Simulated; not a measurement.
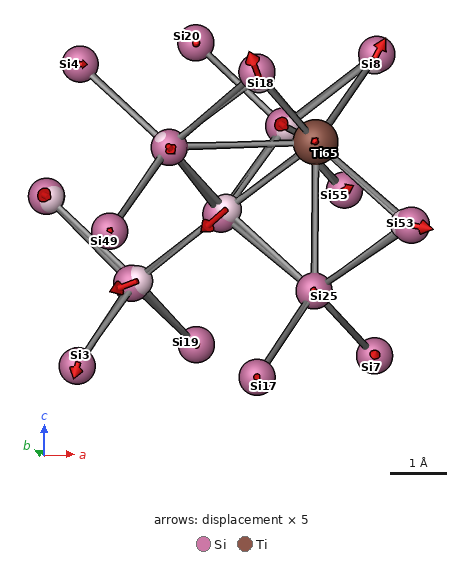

A relaxation of a defect cell of composition Si64Ti (cell charge +1). The starting structure is drawn faded, the final one solid; red arrows show the displacements, magnified 5 times.

Style: ball-and-stick. Shown: the atoms within 4.2 Å of the atom that moves most (axes of the cell of the calculation (origin shifted)), slightly off an axis.

Method: DFT, PBEsol, PAW, plane waves. Settings: plane-wave cutoff 420 eV; k-point mesh 1 × 1 × 1; mesh shifted by (0.25, 0.25, 0.25); collinear spin; atoms relaxed in a fixed cell; force threshold 0.03 eV/Å; at most 80 steps.

Atoms of which element are displaced furthest, and by how much?

Answer. Silicon: up to 0.16 Å, against 0.03 Å for titanium.

Describe the change and its energy.

Answer. The atom that moves furthest is a Si atom (0.16 Å roughly along [−1 1 −1]). By element the largest moves are Si 0.16 Å, Ti 0.03 Å. The lattice vectors keep their values. Near-neighbour distances that change, for instance: Si–Ti 2.363 → 2.510 Å, Si–Ti 2.341 → 2.471 Å, Si–Si 2.326 → 2.448 Å, Si–Si 2.352 → 2.451 Å. Among the angles between lasting bonds that change: Si–Si–Si 108.9° → 116.0°, Si–Si–Si 110.4° → 115.9°, Si–Si–Si 109.8° → 105.4°. After 4 accepted moves (5 points after the start) the energy has fallen by 0.968 eV per cell of the calculation. The largest force component goes from 1.6 to 0.018 eV/Å. The line search rejected the trial step at point 3 of the run, counted from 0.

Limits of the set-up: the cell is charged, on a uniform background, and energies carry no finite-size correction.

Timing: the PBEsol relaxation behind this (65 atoms in its input) took 6.4 s of wall time on one NVIDIA GB200 GPU, with 8 threads of Arm Neoverse V2. The command was `dft run in.yaml --threads 8 --pin off --max-ram 118750MiB --runs-dir r --events-out ev --progress --plain --backend cuda --devices 0, --max-vram 170GiB`. The host was shared, so the time is rough. The program was a development build.
